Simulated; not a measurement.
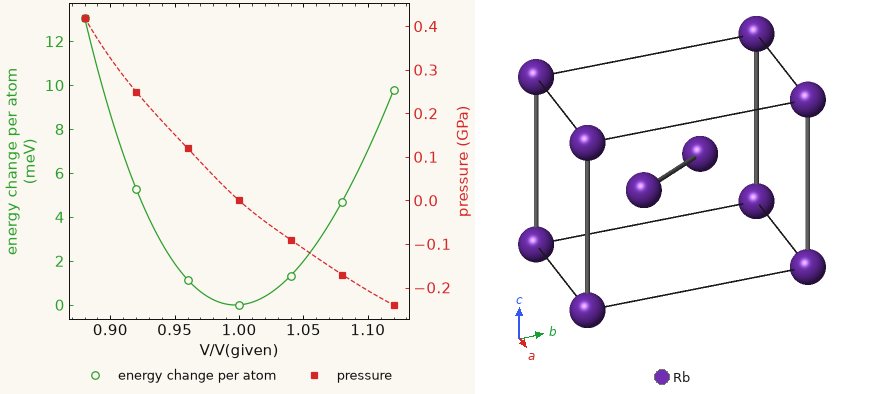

The picture above shows the energy change per atom and pressure against V/V(given) for Rb, space group P6/mmm (No. 191). The conventional cell is drawn beside the plot.

Starting cell:
```xyz
3
Lattice="8.2113 0.0000 0.0000 -4.1057 7.1112 0.0000 0.0000 0.0000 4.8933" Properties=species:S:1:pos:R:3 pbc="T T T"
Rb    4.1057    7.1112    4.8933
Rb    0.0000    4.7408    2.4467
Rb    4.1057    2.3704    2.4467
```

Method: plane-wave DFT, scalar-relativistic PAW made under PBE with cores redone for the functional, no dispersion; the given relaxed cell is scaled uniformly, energy at zero smearing counts from the unscaled cell, pressure at the given Fermi-Dirac smearing is positive in compression. Level: r2SCAN, no spin polarisation.

wave cutoff 500 eV; smearing width 0.1 eV; k mesh 5×5×7.

V(given) is 95.24 Å³/atom.

Question: What equilibrium volume and bulk modulus follow from the curve?

Answer: A third-order Birch–Murnaghan fit gives V0 = 94.99 Å³/atom, B0 = 2.62 GPa and B′ = 3.7.

Question: What does the pressure do across the range?

Answer: It falls from 0.42 GPa at V/V(given) 0.88 to −0.24 GPa at 1.12, and changes sign near 1.00.

Timing: 7 timed runs behind this (r2SCAN equation of state; inputs of 3 atoms) took 19 to 32 s of wall time each (median 22 s), on one thread of Intel Xeon Platinum 8259CL (Skylake/Cascade Lake). The hosts were shared, so the times are rough. The program was a development build.
